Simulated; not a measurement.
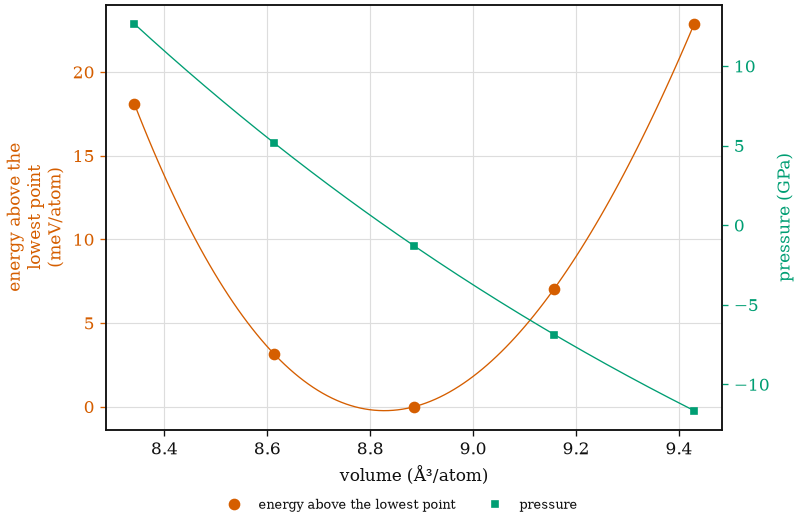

The figure shows the energy above the lowest point and pressure against volume for PO₂, space group Fm-3m (No. 225) (one of a set of cubic test structures, which need not be the stable phase).

Calculation (development build): equation of state of a cubic crystal from periodic Kohn-Sham density functional theory without spin, third-order Birch-Murnaghan fit to the free energies; pressure corrected for the finite basis. Level: r2SCAN.

structure type fluorite; atoms in cell 3; space group number 225; lattice centring face-centred primitive; k mesh 12×12×12; occupation method Fermi–Dirac; occupation width 0.1 eV; wave cutoff 500 eV; datasets soft-1 PAW; density tolerance 1e−07 eV; bands 13; density cutoff ratio 4; search for lower states default.

### What equilibrium volume and bulk modulus follow from the curve?

A third-order Birch–Murnaghan fit gives V0 = 8.83 Å³/atom, B0 = 201 GPa and B′ = 3.8.

### Read off the course of the pressure.

It falls from 12.6 GPa at volume 8.3415 Å³/atom to −11.7 GPa at 9.4295 Å³/atom, and changes sign near 8.83 Å³/atom.

Note: cubic model structure, not the ambient form; modest k-mesh, values are not fully converged in k.

The computed values:

```json
{"volume (Å³/atom)": "8.3415", "energy above the lowest point (meV/atom)": "18.1", "pressure (GPa)": "12.6"}
{"volume (Å³/atom)": "8.6135", "energy above the lowest point (meV/atom)": "3.1", "pressure (GPa)": "5.2"}
{"volume (Å³/atom)": "8.8855", "energy above the lowest point (meV/atom)": "0.0", "pressure (GPa)": "-1.3"}
{"volume (Å³/atom)": "9.1575", "energy above the lowest point (meV/atom)": "7.1", "pressure (GPa)": "-6.9"}
{"volume (Å³/atom)": "9.4295", "energy above the lowest point (meV/atom)": "22.9", "pressure (GPa)": "-11.7"}
```
